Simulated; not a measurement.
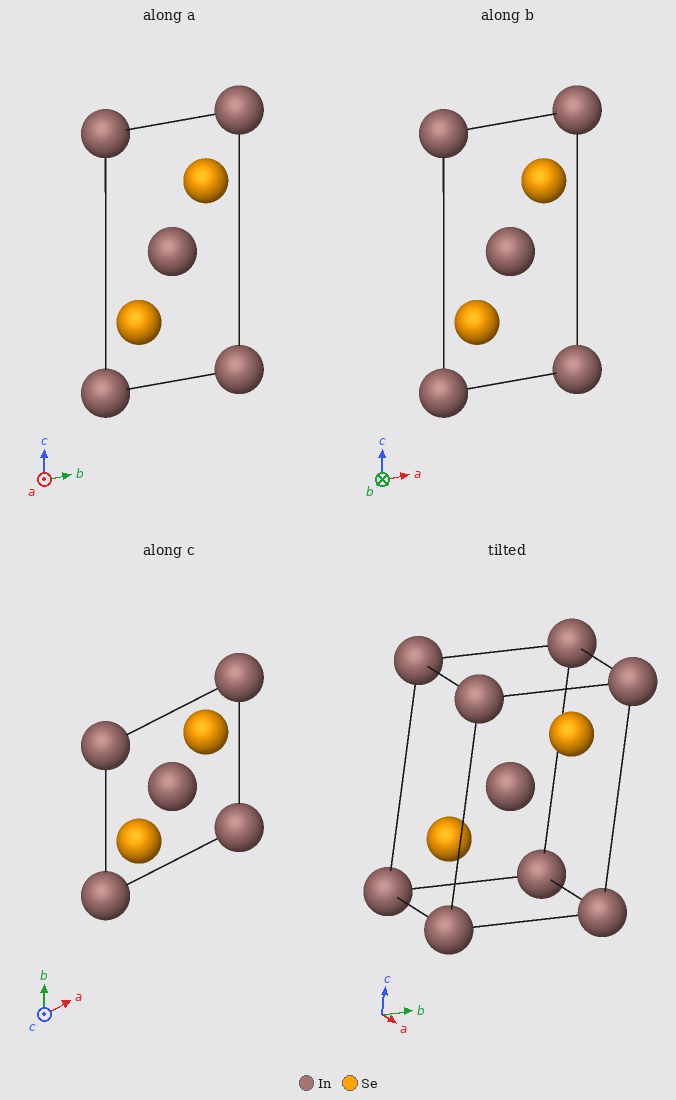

This spheres-only model is shown along the a axis, along the b axis, along the c axis and slightly off an axis. Atoms at the boundary of the unit cell (the box) are drawn once for each face, edge or corner they touch.

Lattice parameters: a = 4.196 Å, b = 4.196 Å, c = 7.258 Å, α = 73.20°, β = 73.20°, γ = 60.00°. Put a along x and b in the xy plane.

**Express the structure as a POSCAR file.**

```
In Se
1.0
     4.196    0.000    0.000
     2.098    3.634    0.000
     2.098    1.211    6.842
In Se
2 2
Direct
  0.0000 0.0000 0.0000
  0.5000 0.5000 0.5000
  0.7500 0.7500 0.7500
  0.2500 0.2500 0.2500
```

Its origin is a structure type filled with these elements by a generator (whether the compound takes this form wasn't checked). Earlier steps of the study may have refined or changed the cell and positions. It was set up as input for a calculation with the program.

Cost: the PBE phonon run behind this was stopped at its time limit after 15 min of wall time on one thread of Intel Xeon Platinum 8259CL (Skylake/Cascade Lake), with a peak memory of 2.2 GiB. The host was shared with other jobs. The program was a development build.
